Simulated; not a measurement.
## MgH: geometry relaxation

The run: geometry relaxation of MgH (P4/nmm, 4 atoms in the cell). Method and program: DFT PBE, scalar-relativistic, plane waves, PAW, no spin polarisation.

The structure was made by a generator, so it may or may not be a known phase. Figures and captions count atoms from 1; the log counts them from 0 in places.

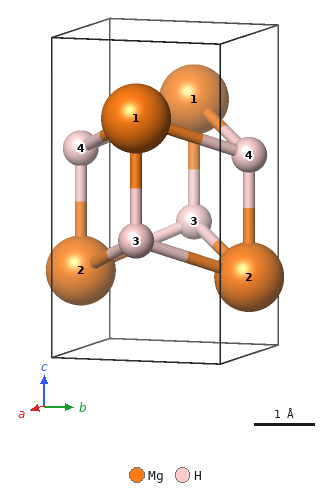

**Figure 1.** The starting structure (ball-and-stick view of the cell of the calculation, seen slightly off an axis; atoms are numbered from 1 in the order of the input). Near neighbours in the crystal (not all of them lie inside the picture): Mg has 5 H at 2.06 to 2.23 Å; H has 5 Mg at 2.06 to 2.23 Å.

**Key numbers**

| quantity | value |
| --- | --- |
| outcome | converged |
| space group (tolerance 0.01 Å) | P4/nmm (129) |
| electrons treated | 22 |
| free energy | −3878.9356 eV |
| Fermi energy | 6.128 eV |
| gap on the k-point mesh | none (metallic) |
| pressure | 0.00 GPa |
| final volume | 48.27 Å³ |
| largest force (length of the vector) at the end | 0.005 eV/Å |
| final cell | a = 2.987 Å, b = 2.987 Å, c = 5.410 Å, α = 90.00°, β = 90.00°, γ = 90.00° |
| hardware | 1 thread of Intel Xeon (Sapphire Rapids), 192 GiB of memory available, shared host |
| wall time | 38 s |
| peak memory | 0.49 GiB |

**Input file**
```yaml
crystal:
  lattice:
    - [2.9842430895, 0.0, 0.0]
    - [0.0, 2.9842430895, 0.0]
    - [0.0, 0.0, 5.3973024987]
  atoms:
    - { symbol: Mg, position: [0.0, 0.5, 0.757558527] }
    - { symbol: Mg, position: [0.5, 0.0, 0.242441473] }
    - { symbol: H, position: [0.0, 0.5, 0.3757419577] }
    - { symbol: H, position: [0.5, 0.0, 0.6242580423] }
basis:
  ecutwfc: 420
kpoints:
  mp_grid: { grid: [16, 16, 10] }
hamiltonian:
  xc: pbe
scf:
  occupations: { method: gaussian, width: 0.1 }
output:
  forces: true
  stress: true
  eigenvalues: true
  write_density: true
  write_potential: true
  elf: true
  volumetric_format: npy
relax:
  adjacent_minimum: "off"
  f_tol: 0.01
  max_steps: 80
  cell: { stress_tol: 0.05 }
```

Run as:
```bash
dft run input.yaml --threads 1 --pin off --max-ram 2048MiB --backend cpu --events-out ev --progress --plain --runs-dir out
```

**The program's output**
```
Engine: dft, x86_64-unknown-linux-gnu
Pseudopotentials: kind: paw
Pseudopotential: Mg, paw, valence charge 10, recommended cutoff 420 eV (normal), Mg.paw
Pseudopotential: H, paw, valence charge 1, recommended cutoff 420 eV (normal), H.paw
Functional definition: PBE
  parameter kappa = 0.804
  parameter beta = 0.06672455060314922
  exchange = pbe_x(kappa = kappa, mu = beta*pi^2/3)
  correlation = pbe_c(beta = beta)
Crystal: 4 atoms, lattice volume = 48.067 Å³
Basis set: ecut = 420 eV, 911 PW (Γ), exchange–correlation on 40×40×80 points (8 copies of the dense FFT grid, shifted against one another)
Bands: 15, of which v1, the nominal top of the filled ones, is band 11 counted from 1 (10 counted from 0)
Symmetry: 16 space group operations
Space group: P4/nmm (ITA 129), of the structure as read, at distance tolerance 3.6e-5 Å
k-points: 270 of 2560
Non-local potential: Mg, projectors of the file, l = 0: 3, l = 1: 2, l = 2: 1
Non-local potential: H, projectors of the file, l = 0: 2, l = 1: 1
PAW form: soft (Blöchl's): semilocal exchange-correlation on the pseudo side does not see the compensation charge
PAW one-centre angular grid: Mg, 110 points (default); XC on 64 Gauss nodes
PAW one-centre angular grid: H, 110 points (default); XC on 64 Gauss nodes
Initial density: superposition of atomic densities (neutral atoms: chi_scale 0, normalization atom), corrected by the library's trained network
Initial wavefunctions: pseudopotential atomic-orbital guess
Functional: x = pbe(κ = 0.804, μ = 0.2195149727645171), c = pbe(β = 0.06672455060314922)
SCF iter   1: F=—  HF=-3878.944769 eV  |F-HF|=—  |Δ(HF+E_count)|=         —  Δρ=6.43e-3  dr2=3.19e-2  ethr=1.77e-3  ⟨swp⟩=5.0  Hψ=19602  notcnv=0
preconditioner: auto → none  [metal: Δε(μ)=0.013 eV  Ē_g=8.220 eV  σ=0.100 eV  W_gap=0.08  n_scr=8 (ndim 8)  ℏωp=13.1 eV  f_vac=0.000  D(μ)=0.70/eV (n_scr^D=2)  sad-step TF]
SCF iter   2: F=—  HF=-3878.939866 eV  |F-HF|=—  |Δ(HF+E_count)|=   4.90e-3  Δρ=4.05e-3  dr2=1.66e-2  ethr=1.45e-4  ⟨swp⟩=1.0  Hψ=6214  notcnv=0
SCF iter   3: F=—  HF=-3878.935650 eV  |F-HF|=—  |Δ(HF+E_count)|=   4.22e-3  Δρ=1.00e-3  dr2=1.13e-3  ethr=7.55e-5  ⟨swp⟩=2.0  Hψ=5315  notcnv=0
SCF iter   4: F=—  HF=-3878.935300 eV  |F-HF|=—  |Δ(HF+E_count)|=   3.50e-4  Δρ=2.58e-4  dr2=2.54e-5  ethr=5.11e-6  ⟨swp⟩=2.0  Hψ=4717  notcnv=0
SCF iter   5: F=—  HF=-3878.935458 eV  |F-HF|=—  |Δ(HF+E_count)|=   1.58e-4  Δρ=4.44e-5  dr2=3.51e-7  ethr=1.15e-7  ⟨swp⟩=2.0  Hψ=4875  notcnv=0  defer=1
SCF iter   6: F=-3878.935458 eV  HF=-3878.935458 eV  |F-HF|=7.23e-9  |Δ(HF+E_count)|=   3.40e-7  Δρ=5.80e-6  dr2=6.39e-9  ethr=4.55e-10  ⟨swp⟩=9.3  Hψ=28571  notcnv=0
SCF 1 converged in 6 iterations: F = -3878.935458 eV  dr2 = 6.39e-9
  greatest PAW one-centre occupation: 1.000 electrons in one spin orbital (limit 2), on the Mg atom at site 1 (counted from 0), in its partial waves of l = 0
relax step   1: F+E_penalty+E_count = -3878.93545792 eV  Δ(F+E_penalty+E_count) = +0.000e0 eV  max|allowed force component| = 8.447e-3 eV/Å  Δτ_max = 0.0000 Å  P = +0.185 GPa  Ω = 48.067 Å³  (6 SCF iters, dr2 threshold 1.00e-7 eV, accepted)
Crystal: 4 atoms, lattice volume = 48.498 Å³
Basis set: ecut = 420 eV, 943 PW (Γ), exchange–correlation on 40×40×80 points (8 copies of the dense FFT grid, shifted against one another)
Initial density: handed on by an earlier stage of this run
Initial wavefunctions: those handed on with the density
iter 1 solved again at ethr=9.19e-7 eV; its pass at ethr=3.10e-3 eV (dr2=2.02e-4 eV) is discarded
SCF iter   1: F=—  HF=-3878.934576 eV  |F-HF|=—  |Δ(HF+E_count)|=         —  Δρ=7.84e-4  dr2=1.95e-4  ethr=9.19e-7  ⟨swp⟩=2.3  Hψ=25528  notcnv=0
preconditioner: auto → none  [metal: Δε(μ)=0.013 eV  Ē_g=8.174 eV  σ=0.100 eV  W_gap=0.07  n_scr=8 (ndim 8)  ℏωp=13.1 eV  f_vac=0.000  D(μ)=0.69/eV (n_scr^D=2)]
SCF iter   2: F=—  HF=-3878.934525 eV  |F-HF|=—  |Δ(HF+E_count)|=   5.14e-5  Δρ=3.23e-4  dr2=2.54e-5  ethr=8.86e-7  ⟨swp⟩=2.0  Hψ=4578  notcnv=0
SCF iter   3: F=—  HF=-3878.934677 eV  |F-HF|=—  |Δ(HF+E_count)|=   1.52e-4  Δρ=4.81e-5  dr2=6.39e-7  ethr=1.15e-7  ⟨swp⟩=2.0  Hψ=4640  notcnv=0
SCF iter   4: F=-3878.934677 eV  HF=-3878.934677 eV  |F-HF|=8.64e-8  |Δ(HF+E_count)|=   5.86e-8  Δρ=1.51e-5  dr2=1.42e-7  ethr=8.55e-10  ⟨swp⟩=9.1  Hψ=31473  notcnv=0
SCF 2 converged in 4 iterations: F = -3878.934677 eV  dr2 = 1.42e-7
  Residual-converged pass: ⟨swp⟩=1.0  Hψ=5140  notcnv=0  max |occ|·‖R‖ = 7.1e-9 eV (tolerance 1.0e-8 eV)  dr2=1.42e-7  dr2_onsite=5.04e-9  max |Δocc| = 3.7e-10
relax step   2: F+E_penalty+E_count = -3878.93467682 eV  Δ(F+E_penalty+E_count) = +7.811e-4 eV  max|allowed force component| = 4.057e-2 eV/Å  Δτ_max = 0.0093 Å  P = -0.158 GPa  Ω = 48.498 Å³  energy of the carried Pulay correction = -2.161e-4 eV  (4 SCF iters, dr2 threshold 1.88e-7 eV, rejected (line search))
Crystal: 4 atoms, lattice volume = 48.248 Å³
Basis set: ecut = 420 eV, 927 PW (Γ), exchange–correlation on 40×40×80 points (8 copies of the dense FFT grid, shifted against one another)
iter 1 solved again at ethr=3.35e-7 eV; its pass at ethr=3.10e-3 eV (dr2=7.37e-5 eV) is discarded
SCF iter   1: F=—  HF=-3878.935320 eV  |F-HF|=—  |Δ(HF+E_count)|=         —  Δρ=5.51e-4  dr2=7.23e-5  ethr=3.35e-7  ⟨swp⟩=2.9  Hψ=25844  notcnv=0
preconditioner: auto → none  [metal: Δε(μ)=0.014 eV  Ē_g=8.195 eV  σ=0.100 eV  W_gap=0.08  n_scr=8 (ndim 8)  ℏωp=13.1 eV  f_vac=0.000  D(μ)=0.70/eV (n_scr^D=2)]
SCF iter   2: F=—  HF=-3878.935473 eV  |F-HF|=—  |Δ(HF+E_count)|=   1.52e-4  Δρ=2.42e-4  dr2=1.04e-5  ethr=3.29e-7  ⟨swp⟩=2.0  Hψ=4811  notcnv=0
SCF iter   3: F=—  HF=-3878.935473 eV  |F-HF|=—  |Δ(HF+E_count)|=   1.53e-7  Δρ=4.73e-5  dr2=1.20e-6  ethr=4.71e-8  ⟨swp⟩=2.0  Hψ=4856  notcnv=0
SCF iter   4: F=—  HF=-3878.935474 eV  |F-HF|=—  |Δ(HF+E_count)|=   6.36e-7  Δρ=1.73e-5  dr2=5.78e-8  ethr=5.45e-9  ⟨swp⟩=2.5  Hψ=5686  notcnv=0
SCF iter   5: F=—  HF=-3878.935474 eV  |F-HF|=—  |Δ(HF+E_count)|=   3.16e-8  Δρ=2.38e-6  dr2=1.29e-9  ethr=2.63e-10  ⟨swp⟩=2.1  Hψ=4814  notcnv=0
SCF iter   6: F=-3878.935474 eV  HF=-3878.935474 eV  |F-HF|=1.77e-11  |Δ(HF+E_count)|=  9.14e-10  Δρ=4.22e-7  dr2=3.16e-11  ethr=1.00e-12  ⟨swp⟩=4.0  Hψ=19112  notcnv=0
SCF 3 converged in 6 iterations: F = -3878.935474 eV  dr2 = 3.16e-11
relax step   3: F+E_penalty+E_count = -3878.93547358 eV  Δ(F+E_penalty+E_count) = -1.565e-5 eV  max|allowed force component| = 1.250e-2 eV/Å  Δτ_max = 0.0047 Å  P = -0.004 GPa  Ω = 48.248 Å³  energy of the carried Pulay correction = -9.180e-5 eV  (6 SCF iters, accepted)
Crystal: 4 atoms, lattice volume = 48.267 Å³
iter 1 solved again at ethr=4.47e-8 eV; its pass at ethr=3.10e-3 eV (dr2=9.83e-6 eV) is discarded
SCF iter   1: F=—  HF=-3878.935348 eV  |F-HF|=—  |Δ(HF+E_count)|=         —  Δρ=1.80e-4  dr2=9.68e-6  ethr=4.47e-8  ⟨swp⟩=2.9  Hψ=22865  notcnv=0
preconditioner: auto → none  [metal: Δε(μ)=0.013 eV  Ē_g=8.194 eV  σ=0.100 eV  W_gap=0.07  n_scr=8 (ndim 8)  ℏωp=13.1 eV  f_vac=0.000  D(μ)=0.70/eV (n_scr^D=2)]
SCF iter   2: F=—  HF=-3878.935506 eV  |F-HF|=—  |Δ(HF+E_count)|=   1.58e-4  Δρ=7.93e-5  dr2=1.26e-6  ethr=4.40e-8  ⟨swp⟩=2.0  Hψ=4751  notcnv=0
SCF iter   3: F=—  HF=-3878.935506 eV  |F-HF|=—  |Δ(HF+E_count)|=   1.38e-7  Δρ=2.72e-5  dr2=1.71e-7  ethr=5.72e-9  ⟨swp⟩=1.9  Hψ=4408  notcnv=0
SCF iter   4: F=-3878.935506 eV  HF=-3878.935506 eV  |F-HF|=4.72e-9  |Δ(HF+E_count)|=   3.31e-8  Δρ=4.59e-6  dr2=2.68e-9  ethr=4.44e-11  ⟨swp⟩=5.2  Hψ=22654  notcnv=0
SCF 4 converged in 4 iterations: F = -3878.935506 eV  dr2 = 2.68e-9
relax step   4: F+E_penalty+E_count = -3878.93550598 eV  Δ(F+E_penalty+E_count) = -3.240e-5 eV  max|allowed force component| = 4.628e-3 eV/Å  Δτ_max = 0.0026 Å  P = +0.002 GPa  Ω = 48.267 Å³  energy of the carried Pulay correction = -1.015e-4 eV  (4 SCF iters, dr2 threshold 9.77e-9 eV, accepted)
Initial wavefunctions: pseudopotential atomic-orbital guess (no wavefunctions were taken with the density)
iter 1 solved again at ethr=2.10e-8 eV; its pass at ethr=3.10e-3 eV (dr2=4.61e-6 eV) is discarded
SCF iter   1: F=—  HF=-3878.935450 eV  |F-HF|=—  |Δ(HF+E_count)|=         —  Δρ=2.83e-5  dr2=1.80e-8  ethr=2.10e-8  ⟨swp⟩=3.9  Hψ=31307  notcnv=0
preconditioner: auto → none  [metal: Δε(μ)=0.013 eV  Ē_g=8.195 eV  σ=0.100 eV  W_gap=0.07  n_scr=8 (ndim 8)  ℏωp=13.1 eV  f_vac=0.000  D(μ)=0.70/eV (n_scr^D=2)]
SCF iter   2: F=—  HF=-3878.935611 eV  |F-HF|=—  |Δ(HF+E_count)|=   1.61e-4  Δρ=1.39e-5  dr2=4.09e-9  ethr=8.19e-11  ⟨swp⟩=2.2  Hψ=7099  notcnv=0
SCF iter   3: F=—  HF=-3878.935611 eV  |F-HF|=—  |Δ(HF+E_count)|=   4.19e-7  Δρ=5.16e-6  dr2=6.15e-10  ethr=1.86e-11  ⟨swp⟩=2.0  Hψ=4870  notcnv=0
SCF iter   4: F=—  HF=-3878.935611 eV  |F-HF|=—  |Δ(HF+E_count)|=   6.59e-8  Δρ=6.10e-7  dr2=6.14e-11  ethr=2.80e-12  ⟨swp⟩=2.0  Hψ=4880  notcnv=0
SCF iter   5: F=-3878.935611 eV  HF=-3878.935611 eV  |F-HF|=9.09e-13  |Δ(HF+E_count)|=  6.32e-10  Δρ=1.22e-7  dr2=4.30e-12  ethr=1.00e-12  ⟨swp⟩=5.5  Hψ=15087  notcnv=0
SCF 5 converged in 5 iterations: F = -3878.935611 eV  dr2 = 4.30e-12
relax step   5: F+E_penalty+E_count = -3878.93561149 eV  Δ(F+E_penalty+E_count) = -1.055e-4 eV  max|allowed force component| = 4.616e-3 eV/Å  Δτ_max = 0.0000 Å  P = +0.004 GPa  Ω = 48.267 Å³  stress off target by 4.92e-3 GPa  SCF on the basis re-selected at this cell (its energy is not comparable with the rows above)  (5 SCF iters)
```

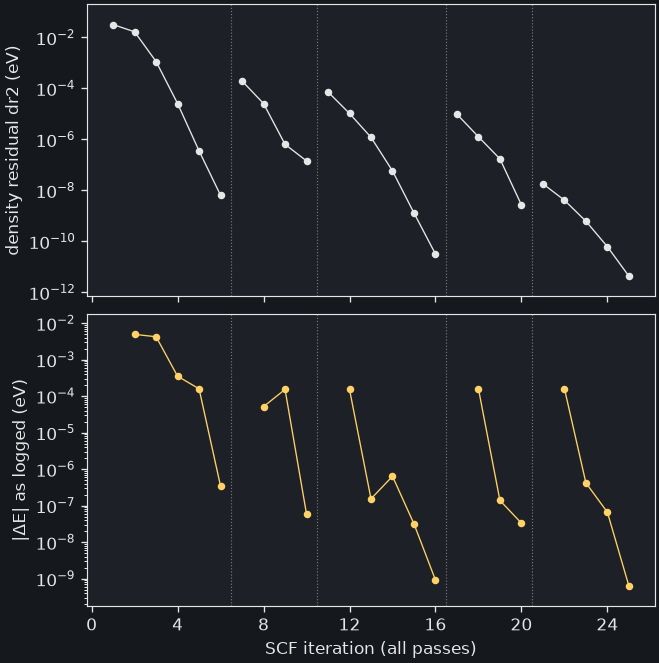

**Figure 2.** Convergence of the self-consistent field: density residual dr2 and size of the energy change against the SCF iteration. The dotted lines part the SCF passes of the relaxation: geometry steps, rejected trials and re-solves on a re-selected basis. The 5 passes take 4 to 6 iterations each, 25 in all.

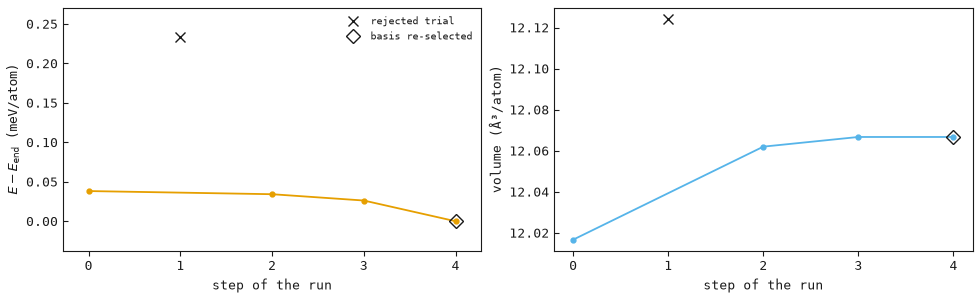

**Figure 3.** Progress of the relaxation, step by step (the first geometry is step 0 here and step 1 in the log). The atoms keep their places relative to the cell (all moves are under 0.005 Å). Cell: a = b 2.984 → 2.987 Å (+0.1 %), c 5.397 → 5.410 Å (+0.2 %). Volume +0.4 %. The space group stays P4/nmm (No. 129). The energy falls by next to nothing (0.0 meV per atom) in 3 geometry steps. The largest force component goes from 0.0084 to 0.0046 eV/Å. Pressure: 0.19 GPa at the start and 0.00 GPa at the end. The line search rejected the trial step at point 1 (counted from 0) and went back. A last SCF at the same geometry on a re-selected plane-wave basis shifts the energy by next to nothing (0.0 meV per atom). (Atoms are counted from 1 in the order of the input.)

```
basis re-selected at this cell: Δ(F+E_penalty+E_count) = -1.055e-4 eV, ΔP = +0.002 GPa vs the last step (what re-selecting the basis moved, of the pressure what is left beyond the Pulay correction that the steps carried, after the strain that the cell walked since its last selection, with what the two solves' SCF thresholds leave and, on support functions, any second-order correction that the steps lacked; it is no measure of the basis error at this ecutwfc). This SCF's stress stands 4.92e-3 GPa from its target on what of the cell is left free (relax.cell.stress_tol is 5.00e-2 GPa) and its largest allowed force component is 4.62e-3 eV/Å (relax.f_tol is 1.00e-2 eV/Å): within both
SCF converged after 5 iterations
Free energy (F): -3878.935611 eV
Harris-Foulkes:  -3878.935611 eV  (|F-HF|=9.09e-13)
Internal energy: -3878.932112 eV  (E = F + TS)
E sigma→0 (E₀):  -3878.933862 eV
Entropy (-TS):   -0.003500 eV (-0.875 meV/atom)
Fermi energy:    6.127832 eV
--- Per-component energies (eV) ---
  E_band       = -715.268410
  E_kinetic    = 178.540618
  E_local      = -3221.416245  (includes V_loc(G=0)·N_el)
  E_nonlocal   = 194.017849
  E_hartree    = 1145.134781
  E_xc         = -75.860583
  E_vxc        = -97.980344  (∫ρ·V_xc dr)
  E_paw        = -586.437269  (= ΣΔE_a)
  E_vpaw       = -58.697552  (= ΣTr[D̂ρ^β])
  E_aug_tail   = -0.002364  (compensation charges beyond the density's cutoff)
  E_ewald      = -1512.908898
  E_smearing   = -0.003500  (= −TS)
  E_closure    = -0.000000  (closes the sum)
  Σ components = -3878.935611   (vs F -3878.935611, Δ=0.00e0)
--- Forces (eV/Å), atoms counted from 1 ---
  atom   1  Mg     0.00000000     0.00000000     0.00461613
  atom   2  Mg    -0.00000000     0.00000000    -0.00461613
  atom   3  H      0.00000000     0.00000000    -0.00114610
  atom   4  H     -0.00000000     0.00000000     0.00114610
  max |Σ_I F_I| component: 3.36e-18 eV/Å
--- Stress (GPa, compression-positive) ---
        0.004923       0.000000      -0.000000
        0.000000       0.004923      -0.000000
       -0.000000      -0.000000       0.002295
  P = ⅓ Tr σ = 0.0040 GPa (0.040 kbar)
--- Band table (eV; the first three rows and the last of 270) ---
  k-point 0: bands = ["-70.3331", "-70.3318", "-37.0915", "-37.0915", "-37.0879", "-37.0879", "-37.0589", "-37.0415", "-3.3219", "1.3433", "2.7757", "10.7146", "13.4457", "14.2009", "14.2009"]
  k-point 1: bands = ["-70.3331", "-70.3319", "-37.0914", "-37.0914", "-37.0880", "-37.0880", "-37.0585", "-37.0420", "-3.2886", "0.9953", "3.1936", "10.6612", "13.4936", "14.2401", "14.2401"]
  k-point 2: bands = ["-70.3330", "-70.3319", "-37.0912", "-37.0912", "-37.0883", "-37.0883", "-37.0573", "-37.0432", "-3.1944", "0.4070", "3.9854", "10.4744", "13.6370", "14.3559", "14.3559"]
  k-point 269: bands = ["-70.3276", "-70.3276", "-37.1213", "-37.1213", "-37.1200", "-37.1200", "-37.0437", "-37.0437", "2.4704", "2.4704", "7.1260", "7.1260", "7.6544", "7.6544", "9.4499"]
--- Relaxed structure (4 steps of the walk, 3 accepted, 1 SCFs on fresh bases) ---
  F+E_penalty+E_count = -3878.93561149 eV   max|allowed force component| = 4.616e-3 eV/Å   (the final SCF, on the basis selected at the relaxed cell)
  cell:  # Å, volume = 48.2669 Å³
    - [2.986869869938667, -2.4699016342643993e-34, -3.1614740918584315e-33]
    - [-2.4699016342643993e-34, 2.986869869938667, -1.1361547517616238e-34]
    - [-5.7178425161141104e-33, -2.0548496542285086e-34, 5.410238444273584]
  atoms:
    - { symbol: Mg, position: [1.6335834667366147e-34, 0.5, 0.7572793754088522] }
    - { symbol: Mg, position: [0.5, 1.6134157696164078e-35, 0.24272062459114782] }
    - { symbol: H, position: [1.1898941300921012e-34, 0.5, 0.3761964660424726] }
    - { symbol: H, position: [0.5, -1.6134157696164078e-35, 0.6238035339575273] }
```

**Trajectory as extended XYZ (Å, eV, eV/Å), 5 frames, from step=1 to step=5**
```
4
Lattice="2.9842 0.0000 0.0000 0.0000 2.9842 0.0000 0.0000 0.0000 5.3973" Properties=species:S:1:pos:R:3:forces:R:3 step=1 energy=-3878.93546 pressure_GPa=0.19
Mg    0.0000    1.4921    4.0888    0.0000   0.0000  -0.0014
Mg    1.4921    0.0000    1.3085    0.0000   0.0000   0.0014
H     0.0000    1.4921    2.0280    0.0000   0.0000   0.0084
H     1.4921    0.0000    3.3693    0.0000   0.0000  -0.0084
4
Lattice="2.9877 0.0000 0.0000 0.0000 2.9877 0.0000 0.0000 0.0000 5.4331" Properties=species:S:1:pos:R:3:forces:R:3 step=2 energy=-3878.93468 pressure_GPa=-0.16 accepted=F
Mg    0.0000    1.4939    4.1089    0.0000   0.0000   0.0406
Mg    1.4939    0.0000    1.3241    0.0000   0.0000  -0.0406
H     0.0000    1.4939    2.0508    0.0000   0.0000  -0.0300
H     1.4939    0.0000    3.3822    0.0000   0.0000   0.0300
4
Lattice="2.9864 0.0000 0.0000 0.0000 2.9864 0.0000 0.0000 0.0000 5.4098" Properties=species:S:1:pos:R:3:forces:R:3 step=3 energy=-3878.93547 pressure_GPa=-0.00
Mg    0.0000    1.4932    4.0993    0.0000   0.0000  -0.0125
Mg    1.4932    0.0000    1.3105    0.0000   0.0000   0.0125
H     0.0000    1.4932    2.0374    0.0000   0.0000  -0.0085
H     1.4932    0.0000    3.3724    0.0000   0.0000   0.0085
4
Lattice="2.9869 0.0000 0.0000 0.0000 2.9869 0.0000 0.0000 0.0000 5.4102" Properties=species:S:1:pos:R:3:forces:R:3 step=4 energy=-3878.93551 pressure_GPa=0.00
Mg    0.0000    1.4934    4.0971    0.0000   0.0000   0.0046
Mg    1.4934    0.0000    1.3132    0.0000   0.0000  -0.0046
H     0.0000    1.4934    2.0353    0.0000   0.0000  -0.0011
H     1.4934    0.0000    3.3749    0.0000   0.0000   0.0011
4
Lattice="2.9869 0.0000 0.0000 0.0000 2.9869 0.0000 0.0000 0.0000 5.4102" Properties=species:S:1:pos:R:3:forces:R:3 step=5 energy=-3878.93561 pressure_GPa=0.00
Mg    0.0000    1.4934    4.0971    0.0000   0.0000   0.0046
Mg    1.4934    0.0000    1.3132    0.0000   0.0000  -0.0046
H     0.0000    1.4934    2.0353    0.0000   0.0000  -0.0011
H     1.4934    0.0000    3.3749    0.0000   0.0000   0.0011
```

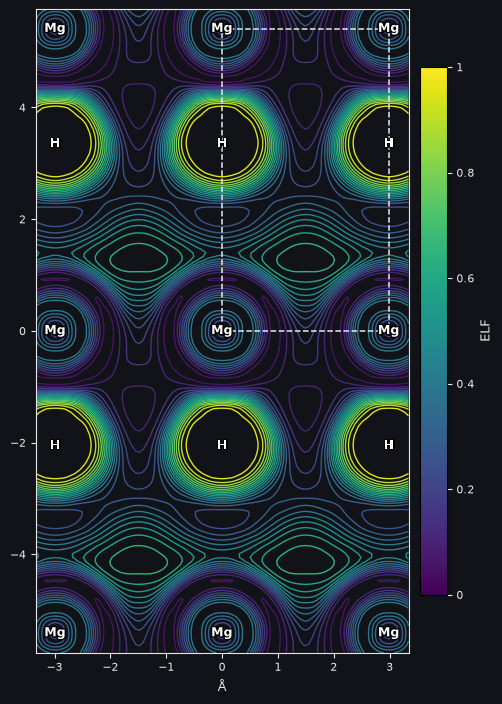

**Figure 4.** Electron localisation function on the (100) plane of the conventional cell. Atoms in the plane: Mg and H. Mg–H (2.06 Å): the ELF climbs to about 1 towards the hydrogen, as it does in any bond to H. The plotted fields are those of the smooth pseudo-waves, so they aren't physical inside the PAW spheres.

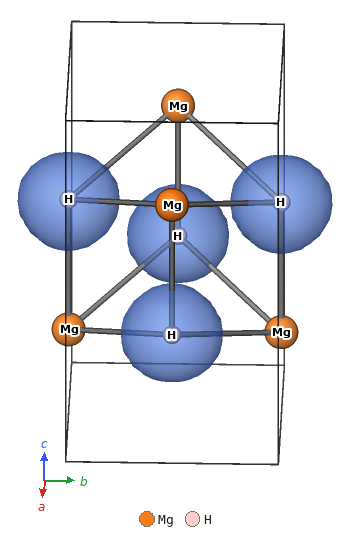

**Figure 5.** Isosurface of the electron localisation function at 0.9 (blue), seen at an oblique angle. Core shells and regions of very low density are left out. Sticks mark near contacts. The outline is the cell set on symmetry axes. Profiles from the grid: Mg–H (2.06 Å): the ELF climbs to about 1 towards the hydrogen.
